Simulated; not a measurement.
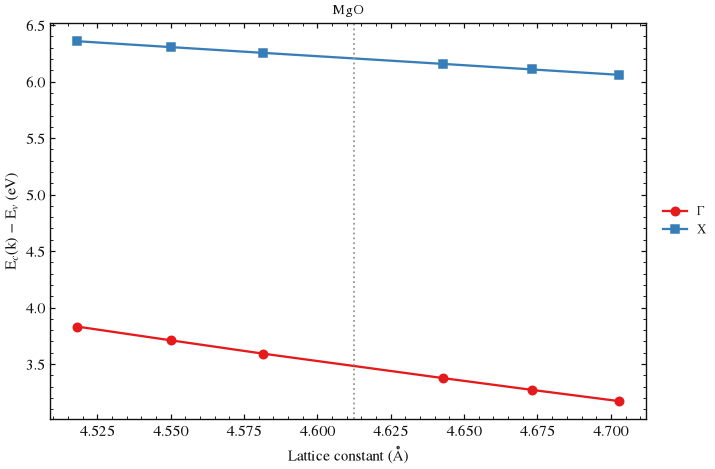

Lowest conduction level at each named k point, counted from the valence-band top at Γ. One run is left out (dotted line).

System: zincblende MgO, space group F-43m (No. 216), 2 atoms in the primitive cell. The cell is scaled uniformly. Computed with an electronic-structure code: PBE, built-in PAW, no spin polarisation, no spin-orbit coupling, 10×10×10 k mesh, 420 eV cutoff, Fermi-Dirac smearing of 0.05 eV.

```csv
cell,Γ (eV),X (eV)
a = 4.518 Å,3.83,6.36
a = 4.550 Å,3.71,6.31
a = 4.581 Å,3.59,6.25
a = 4.643 Å,3.38,6.16
a = 4.673 Å,3.27,6.11
a = 4.703 Å,3.17,6.06
```

### Fill in the row for a = 4.612 Å.

Fits through the other points against the logarithm of the volume give 3.49 eV at Γ and 6.21 eV at X (straight lines). The run itself gives 3.48 and 6.21 eV, within 0.01 eV of the estimates.

### Which of these conduction levels is lowest, and does that change?

The lowest is the one at Γ, over the whole range, so among these points the gap stays direct.

### What are the deformation potentials dE/d ln V?

Straight lines against ln V have slopes of −5.5 eV at Γ and −2.5 eV at X.

LDA, GGA and most meta-GGA functionals understate gaps. The usual form of MgO is rocksalt.

Timing: 7 timed runs behind this (PBE single point; inputs of 2 atoms) needed 0.91 to 1.3 s of wall time each (median 1 s), on one thread of Intel Xeon at 2.3 GHz. Launch command: `dft run input.yaml --threads 1 --pin off --max-ram 3584MiB --backend cpu --events-out ev --progress --plain --runs-dir out`. The hosts were shared, so the times are rough. The program was a development build.
